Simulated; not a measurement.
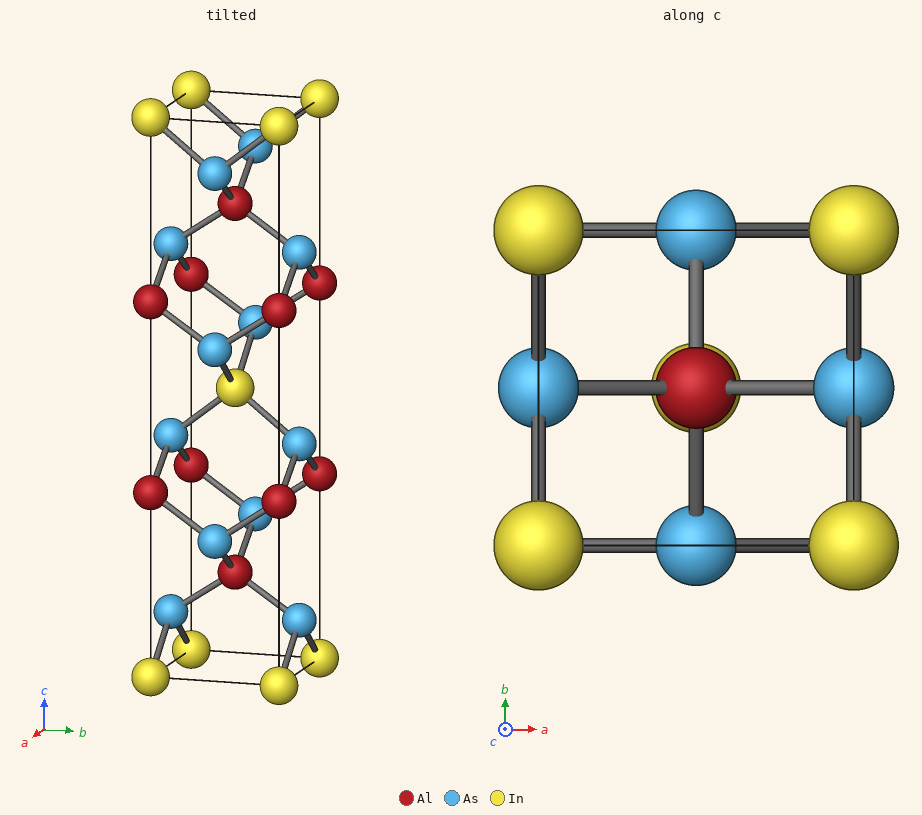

View slightly off an axis and along the c axis, drawn as a ball-and-stick model. The box is the conventional unit cell; atoms on or close to its faces, edges and corners are drawn wherever they repeat.

Al2InAs3, space group I-4m2 (No. 119), a = 4.109 Å, b = 4.109 Å, c = 17.482 Å, α = 90.00°, β = 90.00°, γ = 90.00°. It goes back to a structure type filled with these elements by a generator (whether the compound takes this form wasn't checked). Earlier steps of the study, as a rule a relaxation of our own, may have changed the cell and positions, so they can lie some per cent off the listed ones. An electronic-structure calculation with the program was run on it.

This one geometry was computed with an electronic-structure code (DFT, plane waves, PAW) at five levels of theory: PBE with spin-orbit coupling, PBE0, HSE06, PBE and r2SCAN. It was relaxed beforehand with r2SCAN.

Question: Which level gives the highest pressure at this volume, and what does that say about its equilibrium volume?

Answer: Highest: PBE with spin-orbit coupling (1.9 GPa) and PBE (1.9 GPa), which points to the largest equilibrium volume. Lowest, with the smallest volume: PBE0 (0.0 GPa), HSE06 (0.1 GPa) and r2SCAN (0.0 GPa). Levels within 0.5 GPa of each other can't be told apart.

Question: How does the band gap change with the level of theory?

Answer: PBE with spin-orbit coupling: a gap of 0.94 eV, direct; PBE: a gap of 1.04 eV, direct; r2SCAN: a gap of 1.58 eV, direct; HSE06: a gap of 1.85 eV, direct; PBE0: a gap of 2.44 eV, direct.

Question: Collect the results in a table.

Answer:
| level | cutoff (eV) | k-mesh of the run's cell | gap (eV) | pressure (GPa) |
| --- | --- | --- | --- | --- |
| PBE with spin-orbit coupling | 420 | 8×8×8 | 0.94 | 1.9 |
| PBE0 | 420 | 6×6×6 | 2.44 | 0.0 |
| HSE06 | 420 | 6×6×6 | 1.85 | 0.1 |
| PBE | 420 | 8×8×8 | 1.04 | 1.9 |
| r2SCAN | 500 | 8×8×8 | 1.58 | 0.0 |

Gaps are taken on the k-mesh, the band path or extra points of each run.

Cost: 5 timed runs behind this (inputs of 6 atoms) took 15 s to 7.9 min of wall time each (median 64 s), on 4 threads of Arm Neoverse V2. For example: PBE band structure, 15 s; r2SCAN single point, 22 s; HSE06 single point, 7.4 min; PBE0 single point, 7.9 min. Launch command: `dft run input.yaml --threads 4 --pin off --max-ram 6451MiB --backend cpu --events-out ev --progress --plain --runs-dir out`. Each time covers all that its run computed. The hosts were shared, so the times are rough. The program was a development build.
